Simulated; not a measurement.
System: Ir.

Input

```
crystal:
  lattice:
    - [2.5851199748, 0.0, 0.0]
    - [0.0, 2.5851199748, 0.0]
    - [0.0, 0.0, 2.5851199748]
  atoms:
    - { symbol: Ir, position: [0.0, 0.0, 0.0] }
hamiltonian:
  xc: rpbe
  pseudopotentials:
    kind: paw
    paw:
      Ir: "pseudopotentials/Ir.paw"
basis:
  ecutwfc: 420
  fft_grid_basis: typed
kpoints:
  mp_grid: { grid: [14, 14, 14], shift: [0, 0, 0] }
magnetization:
  spin_polarized: false
scf:
  occupations: { method: fermi_dirac, width: 0.1 }
  lower_state_search: "off"
output:
  stress: true
  write_density: true
  write_potential: true
  elf: true
  volumetric_format: npy
```

Below, planes, directions and counts refer to the conventional cell (a = 2.59 Å, b = 2.59 Å, c = 2.59 Å, α = 90.00°, β = 90.00°, γ = 90.00°).

Space group Pm-3m; set up as Ir, simple cubic; a generated structure, not necessarily the stable one; a base cell at its own volume; computed without spin polarisation.

Theory: DFT, RPBE, plane waves (420 eV) with PAW, scalar-relativistic.

### What can the converged valence pseudo-density and electron localisation function tell about the bonding?

Ir–Ir (2.59 Å): ρ at the midpoint is about 0.54 e/Å³; the ELF is about 0.35 at the midpoint.

### Does the calculation make it a metal, or give it a gap?

It is metallic or semimetallic at this level of theory: no gap opens.

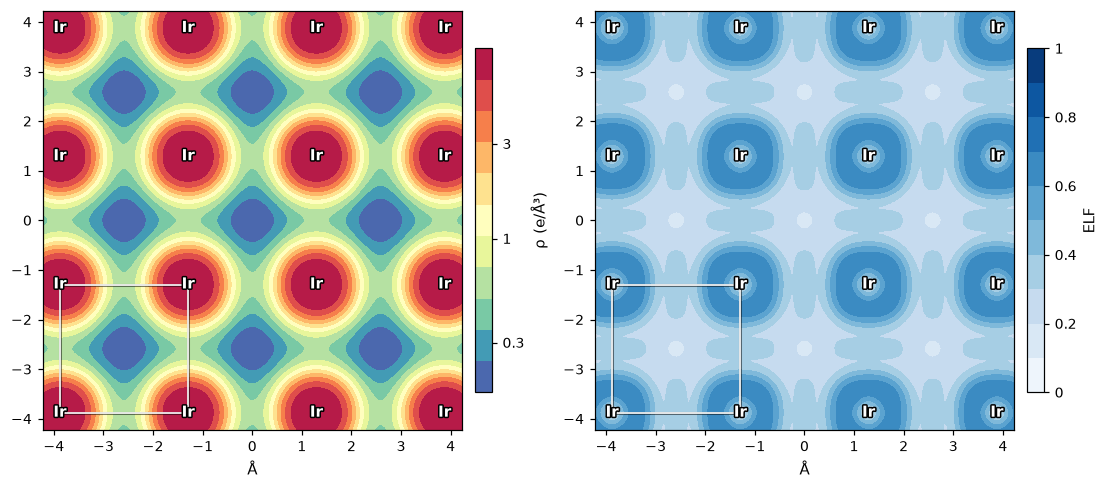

Computed valence pseudo-density and electron localisation function on the (100) plane of the conventional cell, in this order. 

The density is the valence pseudo-density of a PAW calculation; it isn't the true density close to the nuclei.

Timing: the RPBE equation of state behind this took 1.1 s (wall time) on 2 threads (processor not recorded). The program was a development build.
